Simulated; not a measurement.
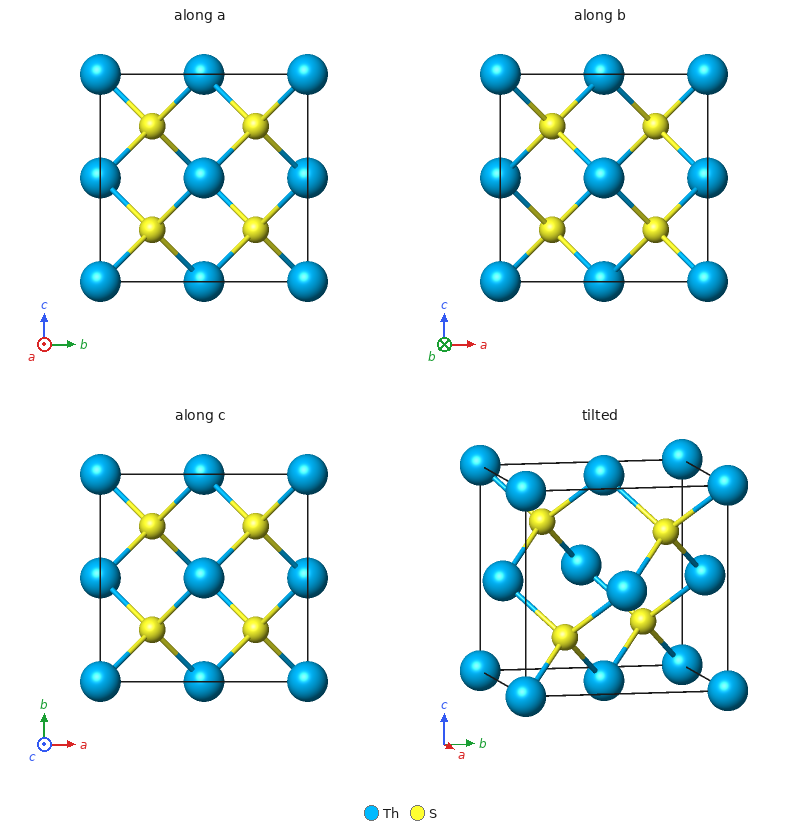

The crystal in a ball-and-stick representation, seen along the a axis, along the b axis, along the c axis and slightly off an axis. Atoms at the boundary of the conventional unit cell (the box) are drawn once for each face, edge or corner they touch.

Lattice parameters: a = 6.528 Å, b = 6.528 Å, c = 6.528 Å, α = 90.00°, β = 90.00°, γ = 90.00°.

Write the structure as a table of Wyckoff sites.

Space group F-43m (No. 216).
| atom | site | x | y | z |
| --- | --- | --- | --- | --- |
| Th | 4a | 0.0000 | 0.0000 | 0.0000 |
| S | 4d | 0.2500 | 0.2500 | 0.7500 |

The initial geometry was a structure type filled with these elements by a generator (whether the compound takes this form wasn't checked). Earlier steps of the study may have refined or changed the cell and positions. The program was used for an electronic-structure calculation on it.

At this level of theory the cell isn't at rest (stretched, at -4 GPa), so its distances can differ from those at equilibrium, the more so the softer the solid.

Timing: the PBE single point behind this (2 atoms in its input) took 1.9 s (wall time) on 2 threads (processor not recorded). The command was `dft run input.yaml --threads 2 --pin off --max-ram 3072MiB --backend cpu --events-out ev --progress --plain --runs-dir out`. The program was a development build.
